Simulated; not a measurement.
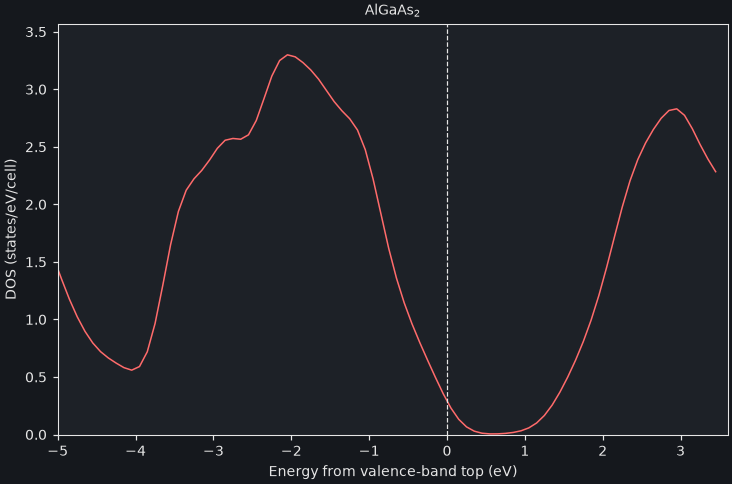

Density of states. Energies are counted from the top of the valence band. The DOS curve is built from the levels of the k mesh with Gaussians 0.55 eV wide, which also blur the band edges; ripples of that width can come from the mesh.

This input was run:

```
crystal:
  lattice:
    - [2.0066904824, 1.1585632902, 6.5457006043]
    - [-2.0066904824, 1.1585632902, 6.5457006043]
    - [0.0, -2.3171265804, 6.5457006043]
  atoms:
    - { symbol: Al, position: [1.0003262827, 0.0003262827, 0.0003262827] }
    - { symbol: Ga, position: [0.4998281801, 0.4998281801, 0.4998281801] }
    - { symbol: As, position: [0.3747295486, 0.3747295486, 0.3747295486] }
    - { symbol: As, position: [0.8751159884, 0.8751159884, 0.8751159884] }
kpoints:
  mp_grid: { grid: [8, 8, 8] }
  band_path:
    path:
      - [[0.0, 0.0, 0.0], [-0.5, -0.5, -0.5], [-0.5, -0.1875517394791, -0.8124482605209]]
      - [[-0.1875517394791, 0.1875517394791, -0.5], [-4.29863402167e-16, -3.591844092456e-16, -0.5], [0.0, 0.0, 0.0], [-4.735746774461e-16, 0.3437758697395, -0.3437758697395]]
      - [[-0.3437758697395, -3.630404007602e-16, -0.6562241302605], [-0.5, -7.711818196185e-17, -0.5], [0.0, 0.0, 0.0]]
    npoints: 10
hamiltonian:
  xc: pbe
scf:
  occupations: { method: fermi_dirac, width: 0.02 }
  n_extra_bands: 5
output:
  forces: true
  stress: true
  eigenvalues: true
```

System: AlGaAs2 (ordered alloy on zincblende lattice), space group R3m (No. 160), 4 atoms in the primitive cell, relaxed with r2SCAN.

Method: PBE, built-in PAW set, no spin polarisation, no spin-orbit coupling, 8×8×8 k mesh, 420 eV cutoff, Fermi-Dirac smearing of 0.02 eV.

### Is there a gap at the Fermi level, and how wide?

There is a gap; over the k points computed it is 0.88 eV (direct to within 0.02 eV).

Spin-orbit coupling is left out, which matters for As. LDA, GGA and most meta-GGA functionals understate gaps. The cell was built by a generator and needn't be a form met in nature.

Timing: the PBE band structure behind this (4 atoms in its input) took 14 s of wall time on 2 threads of Arm Neoverse V1, with a peak memory of 0.42 GiB. Launch command: `dft run input.yaml --threads 2 --pin off --max-ram 2211MiB --backend cpu --events-out ev --progress --plain --runs-dir out`. The host was shared, so the time is rough. The program was a development build.
